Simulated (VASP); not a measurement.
Geometry relaxation of Ti$_{2}$Si (part 3 of 7)

Continued. System: Ti$_{2}$Si (3 atoms in the cell). Method: Kohn-Sham DFT of a periodic cell, PBE, VASP PAW PBE potentials, recommended, no spin polarisation (VASP 6.6.1); cutoff 520 eV, 8×8×3 k-mesh, Gaussian smearing of 0.15 eV. The structure was made by a generator; it need not be a known phase. The run did not end well. The run did not end well; see the last part.

Geometry of the input (Å; fractional positions):
```
2.9597  0.0000  0.0000
-1.4799  2.5632  0.0000
0.0000  0.0000  6.3868
Ti 0.0000  0.0000  0.7380
Ti 0.0000  0.0000  0.2620
Si 0.0000  0.0000  0.0000
```

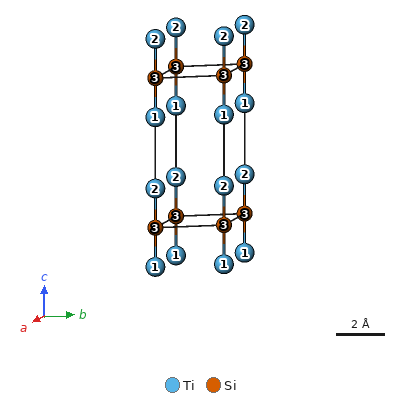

Figure 1. The structure as given in the input (ball-and-stick view of the cell of the calculation, seen slightly off an axis; atoms are numbered from 1 in the order of the input).

OSZICAR, continued
```
RMM:  23     0.388884879919E+04    0.11827E+02    0.14458E+02  1306   0.264E+02    0.936E+01
RMM:  24     0.389892461965E+04    0.10076E+02    0.12395E+02  1306   0.259E+02    0.102E+02
RMM:  25     0.390555199018E+04    0.66274E+01    0.71056E+01  1302   0.256E+02    0.980E+01
RMM:  26     0.390970430501E+04    0.41523E+01    0.55721E+01  1303   0.252E+02    0.920E+01
RMM:  27     0.391372047862E+04    0.40162E+01    0.44817E+01  1298   0.249E+02    0.924E+01
RMM:  28     0.391593520963E+04    0.22147E+01    0.21906E+01  1299   0.247E+02    0.953E+01
RMM:  29     0.391646011726E+04    0.52491E+00    0.65339E+00  1294   0.245E+02    0.904E+01
RMM:  30     0.391752726318E+04    0.10671E+01    0.94144E+00  1299   0.243E+02    0.913E+01
RMM:  31     0.391913026185E+04    0.16030E+01    0.15685E+01  1306   0.242E+02    0.910E+01
RMM:  32     0.392090388275E+04    0.17736E+01    0.17245E+01  1303   0.240E+02    0.921E+01
RMM:  33     0.392289724904E+04    0.19934E+01    0.18780E+01  1299   0.238E+02    0.917E+01
RMM:  34     0.392446712838E+04    0.15699E+01    0.13570E+01  1295   0.236E+02    0.907E+01
RMM:  35     0.392584468905E+04    0.13776E+01    0.54995E+00  1295   0.235E+02    0.814E+01
RMM:  36     0.392812902504E+04    0.22843E+01    0.12664E+01  1296   0.233E+02    0.767E+01
RMM:  37     0.393070175376E+04    0.25727E+01    0.12256E+01  1301   0.231E+02    0.673E+01
RMM:  38     0.393110545320E+04    0.40370E+00   -0.80523E+00  1305   0.230E+02    0.522E+01
RMM:  39     0.393102333612E+04   -0.82117E-01   -0.11143E+01  1304   0.228E+02    0.604E+01
RMM:  40     0.393157468135E+04    0.55135E+00   -0.75752E+00  1303   0.227E+02    0.542E+01
RMM:  41     0.393206397566E+04    0.48929E+00   -0.75209E+00  1305   0.226E+02    0.490E+01
RMM:  42     0.393283290853E+04    0.76893E+00   -0.40193E+00  1300   0.225E+02    0.448E+01
RMM:  43     0.393371897306E+04    0.88606E+00   -0.29751E+00  1299   0.224E+02    0.408E+01
RMM:  44     0.393565583577E+04    0.19369E+01    0.74306E+00  1298   0.223E+02    0.380E+01
RMM:  45     0.393892605125E+04    0.32702E+01    0.17028E+01  1298   0.222E+02    0.358E+01
RMM:  46     0.394465995245E+04    0.57339E+01    0.36639E+01  1291   0.221E+02    0.323E+01
RMM:  47     0.395179288644E+04    0.71329E+01    0.23921E+01  1290   0.223E+02    0.288E+01
RMM:  48     0.395309648304E+04    0.13036E+01    0.12056E+01  1301   0.220E+02    0.275E+01
RMM:  49     0.395376879970E+04    0.67232E+00    0.60514E+00  1307   0.221E+02    0.269E+01
RMM:  50     0.395422052427E+04    0.45172E+00    0.11623E+00  1304   0.218E+02    0.258E+01
RMM:  51     0.395380914909E+04   -0.41138E+00   -0.49237E+00  1300   0.218E+02    0.263E+01
RMM:  52     0.396184214326E+04    0.80330E+01    0.37017E+01  1268   0.228E+02    0.580E+01
RMM:  53     0.396286707868E+04    0.10249E+01    0.91645E+00  1299   0.222E+02    0.628E+01
RMM:  54     0.396323907764E+04    0.37200E+00    0.11323E+00  1307   0.221E+02    0.580E+01
RMM:  55     0.396238686669E+04   -0.85221E+00   -0.10514E+01  1301   0.218E+02    0.484E+01
RMM:  56     0.396108644264E+04   -0.13004E+01   -0.14559E+01  1300   0.218E+02    0.538E+01
RMM:  57     0.395935709273E+04   -0.17293E+01   -0.19012E+01  1301   0.216E+02    0.602E+01
RMM:  58     0.395749512235E+04   -0.18620E+01   -0.19414E+01  1305   0.215E+02    0.639E+01
RMM:  59     0.395569809833E+04   -0.17970E+01   -0.18605E+01  1308   0.213E+02    0.654E+01
RMM:  60     0.395373059384E+04   -0.19675E+01   -0.20406E+01  1306   0.212E+02
   8 F= 0.39537306E+04 E0= 0.39537318E+04  d E =0.382032E+04
       N       E                     dE             d eps       ncg     rms          rms(c)
DAV:   1    -0.399468968539E+04   -0.79504E+04   -0.78077E+04   970   0.536E+02    0.506E+02
RMM:   2    -0.275921768193E+04    0.12355E+04   -0.12335E+03  1230   0.460E+02    0.203E+02
RMM:   3    -0.160143372426E+04    0.11578E+04   -0.68360E+02  1186   0.435E+02    0.883E+01
RMM:   4    -0.489394261777E+03    0.11120E+04   -0.67703E+02  1119   0.397E+02    0.506E+01
RMM:   5    -0.154705720476E+03    0.33469E+03   -0.32117E+02  1119   0.234E+02    0.783E+01
RMM:   6     0.350759912343E+03    0.50547E+03   -0.98096E+02  1115   0.393E+02    0.600E+01
RMM:   7     0.380791858579E+03    0.30032E+02   -0.17520E+02  1128   0.176E+02    0.355E+01
RMM:   8     0.408496257902E+03    0.27704E+02   -0.58936E+01  1250   0.150E+02    0.233E+01
RMM:   9     0.415534529730E+03    0.70383E+01   -0.21521E+01  1280   0.141E+02    0.337E+01
RMM:  10     0.409613091505E+03   -0.59214E+01   -0.71576E+01  1280   0.112E+02    0.805E+00
RMM:  11     0.409899915799E+03    0.28682E+00   -0.16479E+00  1280   0.936E+01    0.598E+00
RMM:  12     0.406284673953E+03   -0.36152E+01   -0.34335E+01  1280   0.902E+01    0.108E+01
RMM:  13     0.403757944182E+03   -0.25267E+01   -0.40932E+01  1280   0.870E+01    0.669E+00
RMM:  14     0.403404236341E+03   -0.35371E+00   -0.78500E+00  1280   0.796E+01    0.931E+00
RMM:  15     0.401301398190E+03   -0.21028E+01   -0.24684E+01  1280   0.779E+01    0.962E+00
RMM:  16     0.400293621397E+03   -0.10078E+01   -0.23691E+01  1280   0.749E+01    0.752E+00
RMM:  17     0.399778632971E+03   -0.51499E+00   -0.12084E+01  1280   0.720E+01    0.844E+00
RMM:  18     0.399184163009E+03   -0.59447E+00   -0.12294E+01  1280   0.713E+01    0.804E+00
RMM:  19     0.398860932383E+03   -0.32323E+00   -0.53679E+00  1280   0.695E+01    0.882E+00
RMM:  20     0.398431129469E+03   -0.42980E+00   -0.81011E+00  1280   0.691E+01    0.902E+00
RMM:  21     0.398269092410E+03   -0.16204E+00   -0.37573E+00  1280   0.678E+01    0.102E+01
RMM:  22     0.398115289803E+03   -0.15380E+00   -0.49236E+00  1280   0.676E+01    0.103E+01
RMM:  23     0.398160343673E+03    0.45054E-01   -0.39818E+00  1280   0.666E+01    0.106E+01
RMM:  24     0.397653975764E+03   -0.50637E+00    0.74106E+00  1280   0.674E+01    0.124E+01
RMM:  25     0.394879928649E+03   -0.27740E+01    0.58032E+00  1280   0.706E+01    0.172E+01
RMM:  26     0.394911953900E+03    0.32025E-01   -0.39765E+00  1280   0.698E+01    0.166E+01
RMM:  27     0.395008586105E+03    0.96632E-01   -0.70239E-01  1280   0.685E+01    0.184E+01
RMM:  28     0.394185267199E+03   -0.82332E+00   -0.24700E+00  1280   0.689E+01    0.198E+01
RMM:  29     0.394101709635E+03   -0.83558E-01   -0.41160E+00  1280   0.683E+01    0.203E+01
RMM:  30     0.394193906865E+03    0.92197E-01    0.20450E+00  1280   0.682E+01    0.214E+01
RMM:  31     0.394336127417E+03    0.14222E+00   -0.21840E+00  1280   0.676E+01    0.217E+01
RMM:  32     0.394652316021E+03    0.31619E+00    0.51750E-01  1280   0.672E+01    0.225E+01
RMM:  33     0.395600419051E+03    0.94810E+00   -0.14968E+00  1280   0.664E+01    0.224E+01
RMM:  34     0.395782998211E+03    0.18258E+00    0.24717E+00  1280   0.661E+01    0.234E+01
RMM:  35     0.396010557933E+03    0.22756E+00   -0.33315E-01  1280   0.658E+01    0.236E+01
RMM:  36     0.396231888944E+03    0.22133E+00   -0.27197E-01  1280   0.654E+01    0.245E+01
RMM:  37     0.396311026448E+03    0.79138E-01    0.16727E-01  1280   0.652E+01    0.249E+01
RMM:  38     0.396590846625E+03    0.27982E+00   -0.28551E-01  1280   0.649E+01    0.255E+01
RMM:  39     0.397195760524E+03    0.60491E+00   -0.14028E-01  1280   0.646E+01    0.255E+01
RMM:  40     0.396637170264E+03   -0.55859E+00    0.32558E+00  1280   0.647E+01    0.267E+01
RMM:  41     0.396617373529E+03   -0.19797E-01   -0.85059E-01  1280   0.648E+01    0.270E+01
RMM:  42     0.396942581050E+03    0.32521E+00    0.14684E+00  1280   0.644E+01    0.277E+01
RMM:  43     0.397683469598E+03    0.74089E+00    0.59658E-01  1280   0.643E+01    0.276E+01
RMM:  44     0.398719846684E+03    0.10364E+01    0.79697E-01  1280   0.636E+01    0.281E+01
RMM:  45     0.400284107068E+03    0.15643E+01   -0.20690E-01  1280   0.632E+01    0.279E+01
RMM:  46     0.402970575033E+03    0.26865E+01   -0.66331E+00  1280   0.624E+01    0.278E+01
RMM:  47     0.403512491702E+03    0.54192E+00    0.76532E+00  1280   0.618E+01    0.294E+01
RMM:  48     0.406131001841E+03    0.26185E+01   -0.74477E+00  1280   0.626E+01    0.284E+01
RMM:  49     0.407438252423E+03    0.13073E+01    0.56076E+00  1280   0.608E+01    0.295E+01
RMM:  50     0.407363181071E+03   -0.75071E-01    0.17023E+00  1280   0.612E+01    0.298E+01
RMM:  51     0.409198957873E+03    0.18358E+01    0.13491E+00  1280   0.607E+01    0.301E+01
RMM:  52     0.410262610654E+03    0.10637E+01    0.77346E+00  1280   0.610E+01    0.313E+01
RMM:  53     0.411083171635E+03    0.82056E+00    0.76784E+00  1280   0.610E+01    0.320E+01
RMM:  54     0.413079333051E+03    0.19962E+01    0.57414E+00  1280   0.615E+01    0.318E+01
RMM:  55     0.416047227713E+03    0.29679E+01    0.13394E+01  1280   0.616E+01    0.323E+01
RMM:  56     0.417553536246E+03    0.15063E+01    0.88103E+00  1280   0.628E+01    0.329E+01
RMM:  57     0.424726465933E+03    0.71729E+01   -0.17853E+01  1280   0.685E+01    0.324E+01
RMM:  58     0.427614368594E+03    0.28879E+01    0.19421E+01  1282   0.614E+01    0.338E+01
RMM:  59     0.429113921717E+03    0.14996E+01    0.10509E+01  1282   0.617E+01    0.341E+01
RMM:  60     0.431321068817E+03    0.22071E+01    0.14833E+01  1282   0.596E+01
   9 F= 0.43132107E+03 E0= 0.43132348E+03  d E =0.297915E+03
       N       E                     dE             d eps       ncg     rms          rms(c)
DAV:   1    -0.105417305586E+04   -0.14833E+04   -0.14621E+04  1094   0.149E+02    0.161E+02
RMM:   2    -0.296336764919E+03    0.75784E+03   -0.73386E+02  1232   0.405E+02    0.962E+01
RMM:   3     0.826857099743E+03    0.11232E+04   -0.82728E+01  1213   0.627E+02    0.118E+02
RMM:   4     0.800363089610E+03   -0.26494E+02   -0.43729E+02  1253   0.349E+02    0.104E+02
RMM:   5     0.768234909020E+03   -0.32128E+02   -0.33602E+02  1240   0.231E+02    0.391E+01
RMM:   6     0.106586178104E+04    0.29763E+03    0.31483E+02  1243   0.228E+02    0.925E+01
RMM:   7     0.109416399285E+04    0.28302E+02    0.20704E+02  1266   0.188E+02    0.983E+01
RMM:   8     0.110879966317E+04    0.14636E+02    0.13631E+02  1265   0.172E+02    0.108E+02
RMM:   9     0.111884571957E+04    0.10046E+02    0.92112E+01  1257   0.168E+02    0.108E+02
RMM:  10     0.102369756550E+04   -0.95148E+02   -0.22195E+02  1253   0.136E+02    0.156E+02
RMM:  11     0.102958779227E+04    0.58902E+01   -0.52721E+01  1255   0.123E+02    0.144E+02
RMM:  12     0.100080789756E+04   -0.28780E+02   -0.10223E+02  1253   0.113E+02    0.153E+02
RMM:  13     0.107292503269E+04    0.72117E+02    0.85077E+01  1255   0.122E+02    0.127E+02
RMM:  14     0.120921586327E+04    0.13629E+03    0.26674E+02  1239   0.171E+02    0.589E+01
RMM:  15     0.124437539224E+04    0.35160E+02    0.22891E+02  1254   0.172E+02    0.433E+01
RMM:  16     0.127646713774E+04    0.32092E+02    0.20638E+02  1253   0.178E+02    0.351E+01
RMM:  17     0.127788822623E+04    0.14211E+01    0.83039E+01  1255   0.166E+02    0.628E+01
RMM:  18     0.128910560284E+04    0.11217E+02    0.83565E+01  1245   0.168E+02    0.749E+01
RMM:  19     0.132972001222E+04    0.40614E+02    0.20021E+02  1241   0.204E+02    0.473E+01
RMM:  20     0.134625971301E+04    0.16540E+02    0.27864E+02  1257   0.232E+02    0.312E+01
RMM:  21     0.136376463816E+04    0.17505E+02    0.20888E+02  1264   0.222E+02    0.171E+01
RMM:  22     0.138105755936E+04    0.17293E+02    0.17895E+02  1269   0.221E+02    0.168E+01
RMM:  23     0.139893749556E+04    0.17880E+02    0.10647E+02  1264   0.217E+02    0.160E+01
RMM:  24     0.140869464674E+04    0.97572E+01    0.91026E+01  1266   0.217E+02    0.284E+01
RMM:  25     0.142011770346E+04    0.11423E+02    0.61770E+01  1263   0.216E+02    0.335E+01
RMM:  26     0.142341540423E+04    0.32977E+01    0.13854E+01  1266   0.207E+02    0.351E+01
RMM:  27     0.142435573650E+04    0.94033E+00   -0.41979E+00  1266   0.203E+02    0.350E+01
RMM:  28     0.142520457337E+04    0.84884E+00   -0.12248E+01  1252   0.200E+02    0.359E+01
RMM:  29     0.142269879119E+04   -0.25058E+01   -0.63405E+01  1253   0.193E+02    0.407E+01
RMM:  30     0.141618304832E+04   -0.65157E+01   -0.72143E+01  1261   0.186E+02    0.342E+01
RMM:  31     0.141116237434E+04   -0.50207E+01   -0.49473E+01  1249   0.182E+02    0.139E+01
RMM:  32     0.140785942669E+04   -0.33029E+01   -0.37228E+01  1253   0.179E+02    0.129E+01
RMM:  33     0.140500595956E+04   -0.28535E+01   -0.32876E+01  1255   0.177E+02    0.123E+01
RMM:  34     0.140080719514E+04   -0.41988E+01   -0.42034E+01  1261   0.173E+02    0.124E+01
RMM:  35     0.139736754726E+04   -0.34396E+01   -0.36049E+01  1247   0.171E+02    0.124E+01
RMM:  36     0.139505110967E+04   -0.23164E+01   -0.26964E+01  1257   0.169E+02    0.129E+01
RMM:  37     0.139354236669E+04   -0.15087E+01   -0.20925E+01  1264   0.168E+02    0.143E+01
RMM:  38     0.139323203948E+04   -0.31033E+00   -0.10344E+01  1263   0.167E+02    0.160E+01
RMM:  39     0.139510168182E+04    0.18696E+01    0.49932E+00  1264   0.167E+02    0.186E+01
RMM:  40     0.139383504344E+04   -0.12666E+01   -0.21238E+01  1264   0.163E+02    0.204E+01
RMM:  41     0.139160692142E+04   -0.22281E+01   -0.25754E+01  1264   0.161E+02    0.216E+01
RMM:  42     0.138971193558E+04   -0.18950E+01   -0.22521E+01  1264   0.159E+02    0.238E+01
RMM:  43     0.138744921933E+04   -0.22627E+01   -0.25412E+01  1264   0.158E+02    0.257E+01
RMM:  44     0.138524161806E+04   -0.22076E+01   -0.25010E+01  1264   0.156E+02    0.277E+01
RMM:  45     0.138299571336E+04   -0.22459E+01   -0.25438E+01  1264   0.155E+02    0.296E+01
RMM:  46     0.138089089908E+04   -0.21048E+01   -0.23978E+01  1264   0.153E+02    0.319E+01
RMM:  47     0.137824442927E+04   -0.26465E+01   -0.28469E+01  1264   0.151E+02    0.307E+01
RMM:  48     0.137600877077E+04   -0.22357E+01   -0.25519E+01  1263   0.150E+02    0.332E+01
RMM:  49     0.137376658005E+04   -0.22422E+01   -0.25205E+01  1263   0.149E+02    0.351E+01
RMM:  50     0.137160093610E+04   -0.21656E+01   -0.24315E+01  1264   0.148E+02    0.369E+01
RMM:  51     0.136926382451E+04   -0.23371E+01   -0.25982E+01  1264   0.147E+02    0.388E+01
RMM:  52     0.136724340441E+04   -0.20204E+01   -0.21637E+01  1253   0.147E+02    0.428E+01
RMM:  53     0.136507128496E+04   -0.21721E+01   -0.24215E+01  1263   0.145E+02    0.441E+01
RMM:  54     0.136295359575E+04   -0.21177E+01   -0.23626E+01  1262   0.145E+02    0.456E+01
RMM:  55     0.136076641453E+04   -0.21872E+01   -0.24256E+01  1261   0.144E+02    0.469E+01
RMM:  56     0.135853687009E+04   -0.22295E+01   -0.24649E+01  1262   0.143E+02    0.484E+01
RMM:  57     0.135613635615E+04   -0.24005E+01   -0.26328E+01  1248   0.141E+02    0.498E+01
RMM:  58     0.135387114501E+04   -0.22652E+01   -0.25111E+01  1247   0.140E+02    0.493E+01
RMM:  59     0.135151220541E+04   -0.23589E+01   -0.25786E+01  1257   0.139E+02    0.477E+01
RMM:  60     0.134933946102E+04   -0.21727E+01   -0.23804E+01  1253   0.138E+02
  10 F= 0.13493395E+04 E0= 0.13493395E+04  d E =0.121593E+04
       N       E                     dE             d eps       ncg     rms          rms(c)
DAV:   1    -0.175876779015E+04   -0.31103E+04   -0.30736E+04  1264   0.217E+02    0.170E+02
RMM:   2    -0.118312699600E+04    0.57564E+03   -0.78529E+02  1073   0.302E+02    0.806E+01
RMM:   3    -0.801044616611E+03    0.38208E+03   -0.60160E+02  1039   0.252E+02    0.749E+01
RMM:   4    -0.157346858024E+03    0.64370E+03   -0.25393E+02  1028   0.136E+02    0.189E+01
RMM:   5     0.192095619228E+03    0.34944E+03   -0.11343E+02  1049   0.123E+02    0.543E+01
RMM:   6     0.283605150736E+03    0.91510E+02   -0.43672E+01  1206   0.187E+02    0.348E+01
RMM:   7     0.340637168940E+03    0.57032E+02   -0.16668E+02  1245   0.219E+02    0.777E+01
RMM:   8     0.340116026368E+03   -0.52114E+00   -0.17949E+01  1280   0.885E+01    0.501E+01
RMM:   9     0.338423074279E+03   -0.16930E+01   -0.22640E+01  1280   0.816E+01    0.219E+01
RMM:  10     0.338533820434E+03    0.11075E+00   -0.94674E+00  1280   0.771E+01    0.854E+00
RMM:  11     0.336960290549E+03   -0.15735E+01   -0.20136E+01  1280   0.728E+01    0.144E+01
RMM:  12     0.335878086790E+03   -0.10822E+01   -0.14003E+01  1280   0.676E+01    0.153E+01
RMM:  13     0.334548063363E+03   -0.13300E+01   -0.16887E+00  1280   0.830E+01    0.438E+00
RMM:  14     0.334826804528E+03    0.27874E+00   -0.30685E+01  1280   0.758E+01    0.680E+00
RMM:  15     0.334263593314E+03   -0.56321E+00   -0.13069E+01  1280   0.628E+01    0.132E+01
RMM:  16     0.334139483843E+03   -0.12411E+00   -0.42098E+00  1280   0.621E+01    0.124E+01
RMM:  17     0.334484645037E+03    0.34516E+00    0.14059E-01  1280   0.614E+01    0.136E+01
RMM:  18     0.334064892327E+03   -0.41975E+00   -0.11246E+01  1280   0.610E+01    0.115E+01
RMM:  19     0.334431060090E+03    0.36617E+00   -0.28204E+00  1280   0.595E+01    0.754E+00
RMM:  20     0.334838507550E+03    0.40745E+00   -0.31091E+00  1280   0.600E+01    0.474E+00
RMM:  21     0.337744496722E+03    0.29060E+01    0.22994E+01  1280   0.606E+01    0.583E+00
RMM:  22     0.341176113593E+03    0.34316E+01    0.23879E+01  1280   0.643E+01    0.723E+00
RMM:  23     0.347544041533E+03    0.63679E+01    0.54844E+01  1280   0.661E+01    0.861E+00
RMM:  24     0.354561824064E+03    0.70178E+01    0.55775E+01  1280   0.771E+01    0.109E+01
RMM:  25     0.360449640455E+03    0.58878E+01    0.53434E+01  1282   0.685E+01    0.848E+00
RMM:  26     0.365248071342E+03    0.47984E+01    0.39831E+01  1280   0.684E+01    0.963E+00
RMM:  27     0.370586459255E+03    0.53384E+01    0.43018E+01  1282   0.668E+01    0.944E+00
RMM:  28     0.375842675920E+03    0.52562E+01    0.41508E+01  1278   0.686E+01    0.110E+01
RMM:  29     0.382162755473E+03    0.63201E+01    0.51763E+01  1280   0.674E+01    0.140E+01
RMM:  30     0.388203864884E+03    0.60411E+01    0.42326E+01  1282   0.722E+01    0.167E+01
RMM:  31     0.388822017408E+03    0.61815E+00   -0.10262E+01  1282   0.605E+01    0.152E+01
RMM:  32     0.389227086375E+03    0.40507E+00    0.23680E+00  1280   0.589E+01    0.152E+01
RMM:  33     0.388979741810E+03   -0.24734E+00   -0.50054E+00  1280   0.582E+01    0.150E+01
RMM:  34     0.389080876669E+03    0.10113E+00   -0.31484E+00  1280   0.579E+01    0.149E+01
RMM:  35     0.389115809681E+03    0.34933E-01   -0.32586E+00  1280   0.573E+01    0.148E+01
RMM:  36     0.389320833519E+03    0.20502E+00   -0.14749E+00  1280   0.574E+01    0.148E+01
RMM:  37     0.390108234468E+03    0.78740E+00    0.29480E+00  1280   0.572E+01    0.151E+01
RMM:  38     0.390493803582E+03    0.38557E+00   -0.37497E+00  1280   0.574E+01    0.150E+01
RMM:  39     0.390687594462E+03    0.19379E+00    0.31500E-01  1278   0.555E+01    0.152E+01
RMM:  40     0.390879025300E+03    0.19143E+00   -0.54429E+00  1277   0.553E+01    0.150E+01
RMM:  41     0.391206898422E+03    0.32787E+00   -0.10444E+00  1278   0.542E+01    0.149E+01
RMM:  42     0.391361881586E+03    0.15498E+00   -0.22553E+00  1278   0.542E+01    0.150E+01
RMM:  43     0.391662436579E+03    0.30055E+00    0.97336E-01  1278   0.534E+01    0.151E+01
RMM:  44     0.391918371646E+03    0.25594E+00   -0.10361E+00  1278   0.534E+01    0.154E+01
RMM:  45     0.392004574806E+03    0.86203E-01    0.42471E+00  1280   0.528E+01    0.159E+01
RMM:  46     0.392373239050E+03    0.36866E+00    0.30298E+00  1278   0.531E+01    0.164E+01
RMM:  47     0.392657826035E+03    0.28459E+00   -0.39260E+00  1280   0.520E+01    0.168E+01
RMM:  48     0.392935813453E+03    0.27799E+00    0.97972E-01  1278   0.516E+01    0.173E+01
RMM:  49     0.391547786798E+03   -0.13880E+01   -0.58331E+00  1278   0.511E+01    0.179E+01
RMM:  50     0.391748504349E+03    0.20072E+00   -0.93076E-01  1276   0.516E+01    0.184E+01
```

Time and hardware: the PBE cell relaxation behind this (3 atoms in its input) lasted 11 min of wall time on one MPI rank of Intel Xeon 6975P-C (Granite Rapids). Command: `mpirun -np 1 vasp_std > vasp.out`. The host was shared, so the time is rough.
